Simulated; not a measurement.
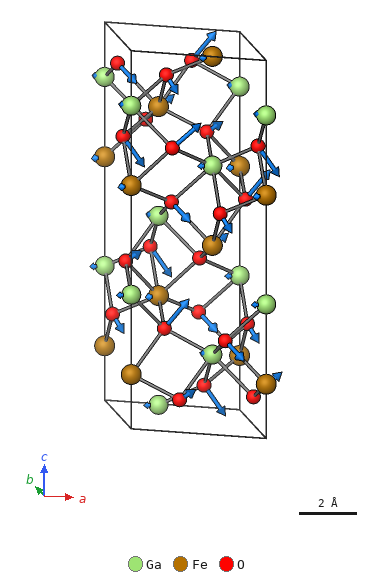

One vibrational mode of solid GaFeO3 (a generated structure) at the zone centre. Displacements are drawn as blue arrows; their common scale and sign are arbitrary. The picture is a ball-and-stick view of the conventional cell (3 times the calculation's cell), seen slightly off an axis. Lengths and directions refer to the drawn axes.

The calculation used an electronic-structure code, DFT PBE, scalar-relativistic, plane waves, PAW. Settings: plane-wave cutoff 420 eV; k-point mesh 6 × 6 × 6; occupations gaussian; smearing width 0.02 eV; collinear spin.

Frequencies are those without the non-analytic (LO–TO) term.

> What mode is this, and where does it lie in the spectrum?

This is the E mode (doubly degenerate; one member of the set is drawn) at 295 cm⁻¹, optical level 8 of 18, counted from below, infrared- and Raman-active by symmetry. The kinetic energy is shared as O 82 %, Ga 9 %, Fe 9 %. Its infrared intensity is 57 (D/Å)²/amu for the set.

Time and hardware: the PBE phonon run behind this needed 13 min of wall time on 4 threads of Intel Xeon at 2.6 GHz (Ice Lake), with a peak memory of 4.5 GiB. The host was shared, and the program was a development build.
